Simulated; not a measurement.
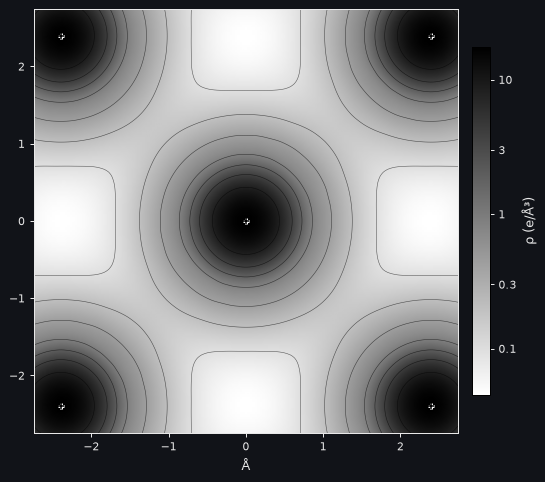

The valence electron density on a plane through atoms (crosses mark nuclei in the plane).

These are results of DFT, LDA (PW92), plane waves (420 eV) with PAW, scalar-relativistic, not measurements.

Candidates:
A. Cd, a = 6.55 Å, b = 6.55 Å, c = 6.55 Å, α = 90.00°, β = 90.00°, γ = 90.00°. Space group Fd-3m; set up as Cd, diamond; a generated structure, not necessarily the stable one; changed on purpose from its base cell (volume × 1.12); computed pressure about −2 GPa in this cell.
B. Te, a = 4.79 Å, b = 4.79 Å, c = 4.79 Å, α = 90.00°, β = 90.00°, γ = 90.00°. Space group Fm-3m; set up as Te, fcc; a generated structure, not necessarily the stable one; changed on purpose from its base cell (volume × 1.04); computed pressure about −3 GPa in this cell.

Q: Which candidate gave the map?

A: Candidate B: Te on the (100) plane of the conventional cell, which holds Te. Te–Te (3.39 Å): the density is about 0.16 e/Å³ at the midpoint.

Of two timed runs behind this, the shorter needed 2.4 s of wall time and the longer 2.7 s, on 2 threads (processor not recorded). The program was a development build.
